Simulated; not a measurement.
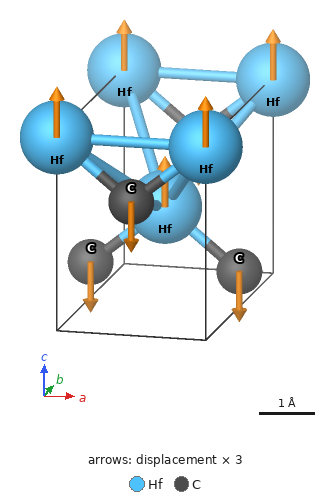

A relaxation of crystalline HfC (a generated structure, set up in Imm2). The starting structure is drawn; orange arrows show the displacements (the part carried along by the change of the cell is left out), 3 times their true length.

Style: ball-and-stick. Shown: the conventional cell (2 times the calculation's cell), slightly off an axis. Lengths and directions refer to the drawn axes.

The run lets cell and atoms move.

These are results of Kohn-Sham DFT of a periodic cell, HSE06, built-in PAW, not measurements.

Input file:
```yaml
crystal:
  lattice:
    - [-1.39667323, 2.49718051, 1.84733673]
    - [1.39667323, -2.49718051, 1.84733673]
    - [1.39667323, 2.49718051, -1.84733673]
  atoms:
    - { symbol: Hf, position: [0.98471183, 0.98471183, 0.0] }
    - { symbol: C, position: [0.67945483, 0.17945483, 0.5] }
hamiltonian:
  xc: hse06
  pseudopotentials: { kind: paw }
kpoints:
  mp_grid: { grid: [6, 6, 6] }
scf:
  occupations: { method: fermi_dirac, width: 0.05 }
output:
  forces: true
  stress: true
  eigenvalues: true
relax:
  f_tol: 0.01
  max_steps: 40
  cell: { stress_tol: 0.05 }
```

Q: Describe the change and its energy.

A: The largest moves relative to the cell, 0.32 Å, are those of Hf and C atoms. Largest moves by element: Hf 0.32 Å, C 0.32 Å. The volume changes by −3.0 %, with a 2.793 → 3.282 Å (+17.5 %), b 4.994 → 4.642 Å (−7.1 %), c 3.695 → 3.282 Å (−11.2 %). Near-neighbour distances that change, for instance: C–Hf 2.922 → 2.321 Å, C–Hf 1.795 → 2.321 Å, Hf–Hf 2.793 → 3.282 Å, Hf–Hf 3.695 → 3.282 Å. New near contacts form, among them: C–Hf (2.92 → 2.32 Å). Bond angles that change, for instance: Hf–C–Hf 147.9° → 180.0°, Hf–C–Hf 102.2° → 90.0°, Hf–C–Hf 100.0° → 90.0°. The space group (tolerance 0.01 Å) goes from Imm2 (No. 44) to Fm-3m (No. 225). The energy falls by 2226 meV per atom in 8 accepted moves (10 points after the start). Largest force component: 12 eV/Å at the start, under 0.0001 eV/Å at the end. Pressure: 66.11 GPa at the start and 0.00 GPa at the end. The SCF was repeated twice at an unchanged geometry on a basis and grid sized afresh for the cell, which shifted the energy by 7.6 meV per atom at most.

Timing: the HSE06 cell relaxation behind this (2 atoms in its input) needed 4.3 min of wall time on one NVIDIA H100 GPU, with 2 threads of AMD EPYC 7R13 (Zen 3). The host was shared, and the program was a development build.
